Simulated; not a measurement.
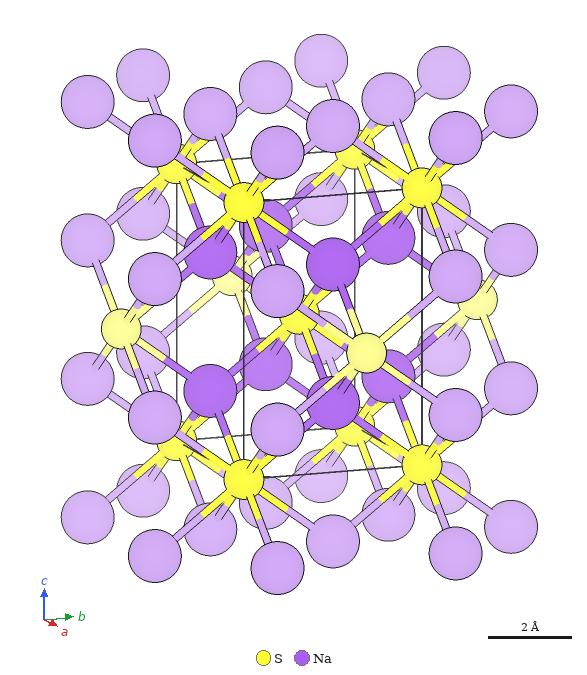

This ball-and-stick model is shown slightly off an axis. The parallelepiped is the conventional unit cell. Neighbours across the faces are drawn wherever a bond reaches them, in fainter colours.

Na₂S, space group I4/mmm (No. 139), a = 4.604 Å, b = 4.604 Å, c = 6.862 Å, α = 90.00°, β = 90.00°, γ = 90.00°. The initial geometry was a structure type filled with these elements by a generator (whether the compound takes this form wasn't checked). The cell was then strained or its atoms displaced on purpose. The program was used for an electronic-structure calculation on it.

This one geometry was computed with an electronic-structure code (DFT, plane waves, PAW) at three levels of theory: HSE06, PBE and r2SCAN. It was relaxed with r2SCAN and then strained.

**How does the band gap change with the level of theory?**

PBE: a gap of 2.32 eV, indirect, though the smallest direct gap is only 1 meV larger; r2SCAN: a gap of 2.86 eV, indirect, though the smallest direct gap is only 2 meV larger; HSE06: a gap of 3.29 eV, indirect, though the smallest direct gap is only 1 meV larger.

**Collect the results in a table.**

| level | cutoff (eV) | k-mesh of the run's cell | gap (eV) | pressure (GPa) |
| --- | --- | --- | --- | --- |
| HSE06 | 420 | 6×6×6 | 3.29 | -1.3 |
| PBE | 420 | 8×8×8 | 2.32 | -0.7 |
| r2SCAN | 500 | 8×8×8 | 2.86 | -1.5 |

Gaps are taken on the k-mesh, the band path or extra points of each run.

Wall times with 3 atoms in the input: PBE single point, 1.2 s; r2SCAN single point, 3 s; HSE06 single point, 33 s. They ran on 4 threads (processor not recorded). Launch command: `dft run input.yaml --threads 4 --pin off --max-ram 3686MiB --backend cpu --events-out ev --progress --plain --runs-dir out`. This isn't a like-for-like benchmark. The program was a development build.
